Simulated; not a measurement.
Single-point calculation of C

- system: C (2 atoms in the cell)
- method: DFT, LDA (PW92), plane waves (420 eV) with PAW, scalar-relativistic, no spin polarisation

It belongs to a series of runs on one base structure; here: volume × 1.12. Figures and captions count atoms from 1; the log counts them from 0 in places.

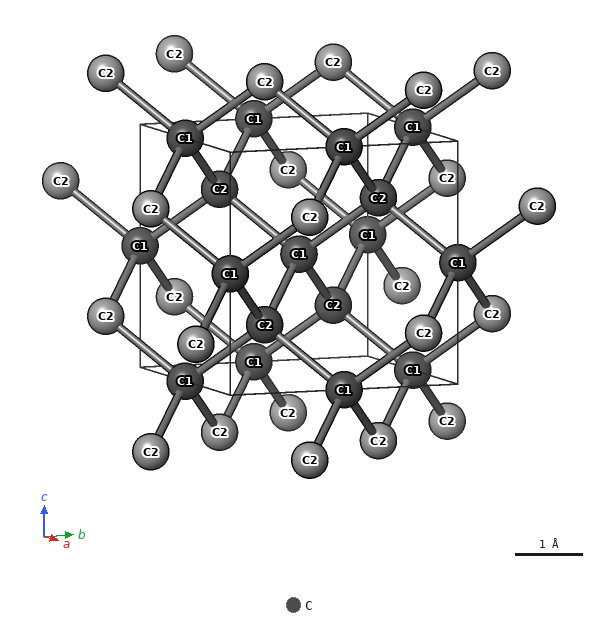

The structure (ball-and-stick view of the cell 4 times as large as that of the calculation, set on its symmetry axes, seen slightly off an axis; neighbours outside the cell are drawn fainter; atoms are numbered from 1 in the order of the input).

**The input**
```yaml
crystal:
  lattice:
    - [0.0, 1.8338720384, 1.8338720384]
    - [1.8338720384, 0.0, 1.8338720384]
    - [1.8338720384, 1.8338720384, 0.0]
  atoms:
    - { symbol: C, position: [0.5, 0.5, 0.5] }
    - { symbol: C, position: [0.75, 0.75, 0.75] }
hamiltonian:
  xc: lda
  pseudopotentials:
    kind: paw
    paw:
      C: "pseudopotentials/C.paw"
basis:
  ecutwfc: 420
  fft_grid_basis: typed
kpoints:
  mp_grid: { grid: [13, 13, 13], shift: [0, 0, 0] }
magnetization:
  spin_polarized: false
scf:
  occupations: { method: fermi_dirac, width: 0.05 }
  lower_state_search: "off"
output:
  stress: true
```

Run on 2 threads of an Arm (aarch64) CPU, shared host.

**What the program printed**
```
Warning: [file] the record states the generating functional pbe (its physics header spells it `PBE`), which answers neither for hamiltonian.xc's functional nor for the lda family's — results may be inconsistent (PPs are generated against a specific XC)
Engine: dft, aarch64-unknown-linux-gnu
Pseudopotentials: kind: paw
Pseudopotential: C, paw, valence charge 4, recommended cutoff 420 eV (normal), [file]
Functional definition: SPW92
  exchange = slater_x
  correlation = pw_c
Crystal: 2 atoms, lattice volume = 12.335 Å³
Basis set: ecut = 420 eV, 259 PW (Γ)
Bands: 8, of which v1, the nominal top of the filled ones, is band 4 counted from 1 (3 counted from 0)
Symmetry: 48 space group operations
Space group: Fd-3m (ITA 227), of the structure as read, at distance tolerance 2.3e-5 Å
k-points: 84 of 2197
Non-local potential: C, projectors of the file, l = 0: 2, l = 1: 2, l = 2: 1
PAW form: soft (Blöchl's): semilocal exchange-correlation on the pseudo side does not see the compensation charge
PAW frozen core: C, regenerated for the run's functional, and the local potential with it (the file was generated under x = pbe(κ = 0.804, μ = 0.2195149727645171), c = pbe(β = 0.06672455060314922))
PAW one-centre angular grid: C, 110 points (default); XC on 64 Gauss nodes
Initial density: superposition of atomic densities (neutral atoms: chi_scale 0, normalization atom), corrected by the library's trained network
Initial wavefunctions: pseudopotential atomic-orbital guess
Functional: x = slater, c = lda
SCF iter   1: F=—  HF=-485.792196 eV  |F-HF|=—  |Δ(HF+E_count)|=         —  Δρ=6.32e-3  dr2=1.59e-3  ethr=1.77e-3  ⟨swp⟩=4.7  Hψ=4291  notcnv=0
preconditioner: auto → none  [insulator: Δε(μ)=3.927 eV  Ē_g=18.278 eV  σ=0.050 eV  W_gap=1.00  n_scr=0 (ndim 8)  ℏωp=29.9 eV  f_vac=0.000  D(μ)=0.00/eV (n_scr^D=0)  ε∞_Penn≈3.7]
SCF iter   2: F=—  HF=-485.791710 eV  |F-HF|=—  |Δ(HF+E_count)|=   4.86e-4  Δρ=2.93e-3  dr2=3.46e-4  ethr=1.99e-5  ⟨swp⟩=1.1  Hψ=1361  notcnv=0
SCF iter   3: F=—  HF=-485.791607 eV  |F-HF|=—  |Δ(HF+E_count)|=   1.02e-4  Δρ=1.28e-4  dr2=1.97e-6  ethr=4.33e-6  ⟨swp⟩=1.5  Hψ=782  notcnv=0
SCF iter   4: F=—  HF=-485.791608 eV  |F-HF|=—  |Δ(HF+E_count)|=   4.38e-7  Δρ=6.16e-5  dr2=3.67e-7  ethr=2.46e-8  ⟨swp⟩=2.0  Hψ=1008  notcnv=0
iter 5 did not close the SCF: its close was put off for the readings that it lacked (scf_convergence_deferred on its scf_iter line)
SCF iter   5: F=-485.791608 eV  HF=-485.791608 eV  |F-HF|=5.63e-9  |Δ(HF+E_count)|=   1.60e-7  Δρ=1.17e-5  dr2=1.04e-8  ethr=4.59e-9  ⟨swp⟩=2.1  Hψ=1016  notcnv=0
SCF iter   6: F=-485.791608 eV  HF=-485.791608 eV  |F-HF|=3.64e-12  |Δ(HF+E_count)|=   4.20e-9  Δρ=3.52e-7  dr2=8.33e-12  ethr=1.30e-10  ⟨swp⟩=1.0  Hψ=2046  notcnv=0
SCF 1 converged in 6 iterations: F = -485.791608 eV  dr2 = 8.33e-12
  greatest PAW one-centre occupation: 0.623 electrons in one spin orbital (limit 2), on the C atom at site 1 (counted from 0), in its partial waves of l = 0
SCF converged after 6 iterations
Free energy (F): -485.791608 eV
Harris-Foulkes:  -485.791608 eV  (|F-HF|=3.64e-12)
Internal energy: -485.791608 eV  (E = F + TS)
E sigma→0 (E₀):  -485.791608 eV
Fermi energy:    13.540287 eV
--- Per-component energies (eV) ---
  E_band       = 25.530732
  E_kinetic    = 178.841074
  E_local      = -130.363898  (includes V_loc(G=0)·N_el)
  E_nonlocal   = 54.380432
  E_hartree    = 27.724433
  E_xc         = -95.164635
  E_vxc        = -118.372098  (∫ρ·V_xc dr)
  E_paw        = -182.955663  (= ΣΔE_a)
  E_vpaw       = -14.403689  (= ΣTr[D̂ρ^β])
  E_aug_tail   = 0.000024  (compensation charges beyond the density's cutoff)
  E_ewald      = -338.379038
  E_core_change = 0.125665  (= ΣΔE_core)
  E_smearing   = -0.000000  (= −TS)
  E_closure    = -0.000000  (closes the sum)
  Σ components = -485.791608   (vs F -485.791608, Δ=0.00e0)
--- Stress (GPa, compression-positive) ---
      -42.961577      -0.000000       0.000000
       -0.000000     -42.961577      -0.000000
       -0.000000      -0.000000     -42.961577
  P = ⅓ Tr σ = -42.9616 GPa (-429.616 kbar)
```

**Summary**

```csv
quantity,value
outcome,converged
space group (tolerance 0.01 Å),Fd-3m (227)
electrons treated,8
free energy,−485.7916 eV
Fermi energy,13.540 eV
pressure,−42.96 GPa
peak memory,0.24 GiB
```

**Notes**

Warnings of the run: the PAW datasets were made with another functional. The cell is under a tension of 43 GPa at this level, so it is not at its volume of zero pressure.

The run behind this (2 atoms in its input) took 0.4 s (wall time) on 2 threads (processor not recorded). The program was a development build.
